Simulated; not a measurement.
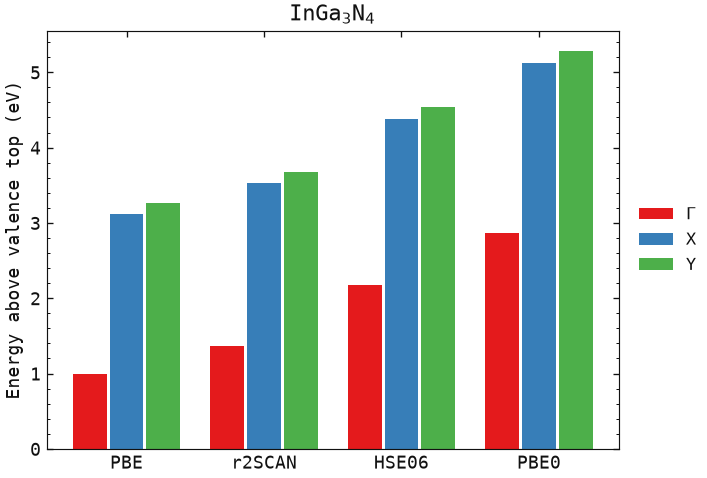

Lowest conduction level at each named k point, counted from the valence-band top at Γ, by several methods on one cell of InGa₃N₄ (ordered alloy on wurtzite lattice), space group Pm (No. 6), 8 atoms in the cell, relaxed with r2SCAN; a = 5.32 Å, b = 3.26 Å, c = 5.69 Å, α = 90.00°, β = 89.88°, γ = 90.00°. All runs are without spin-orbit coupling and carry no moments. In reduced coordinates of the cell that was run, X is (−0.5, 0, 0) and Y is (0, 0, −0.5). The cell is at 5 GPa in PBE.

Does PBE0 shift these levels rigidly from PBE?

Answer. The shifts are +1.86 eV at Γ, +2.00 eV at X and +2.01 eV at Y, and at points that aren't plotted +1.95 eV (Z), +1.97 eV (D), +2.04 eV (C), +2.03 eV (A) and +1.91 eV (E): over the named points that both runs hold, a spread of 0.18 eV on a mean of 1.97 eV, so one shift describes them well.

How do the methods rank at Γ?

Answer. From low to high: PBE 1.00, r2SCAN 1.36, HSE06 2.17, PBE0 2.86 eV.

Do the methods agree on which of these conduction levels is lowest?

Answer. Yes: all put it at Γ.

```
method  program  Γ (eV)  X (eV)  Y (eV)
   PBE  unnamed    1.00    3.12    3.27
r2SCAN  unnamed    1.36    3.53    3.68
 HSE06  unnamed    2.17    4.38    4.54
  PBE0  unnamed    2.86    5.12    5.28
```

Settings. PBE: built-in PAW set, 6×8×4 k mesh, 420 eV cutoff, Fermi-Dirac smearing of 0.02 eV. r2SCAN: built-in PAW set, 6×8×4 k mesh, 500 eV cutoff, fixed occupations. HSE06: built-in PAW set, 4×4×4 k mesh, 420 eV cutoff, fixed occupations. PBE0: built-in PAW set, 4×4×4 k mesh, 420 eV cutoff, fixed occupations.

The cell was built by a generator and needn't be a form met in nature. r2SCAN, HSE06 and PBE0: the PAW data sets were made with another functional. LDA, GGA and most meta-GGA functionals understate gaps. HSE06 and PBE0: the k mesh is coarse, so the values aren't converged, least of all with exact exchange. In reduced coordinates of the cell that was run, Z is (0, −0.5, 0), D is (0, −0.5, −0.5), C is (−0.5, 0, −0.5), A is (−0.5, −0.5, 0) and E is (−0.5, −0.5, −0.5).

Wall-clock times with 8 atoms in the input: PBE band structure, 14 s; r2SCAN single point, 21 s; PBE0 single point, 2.1 min; HSE06 single point, 2.2 min. They ran on 4 threads of Arm Neoverse V2. Launch command: `dft run input.yaml --threads 4 --pin off --max-ram 6451MiB --backend cpu --events-out ev --progress --plain --runs-dir out`. This isn't a like-for-like benchmark. The hosts were shared with other jobs. The program was a development build.
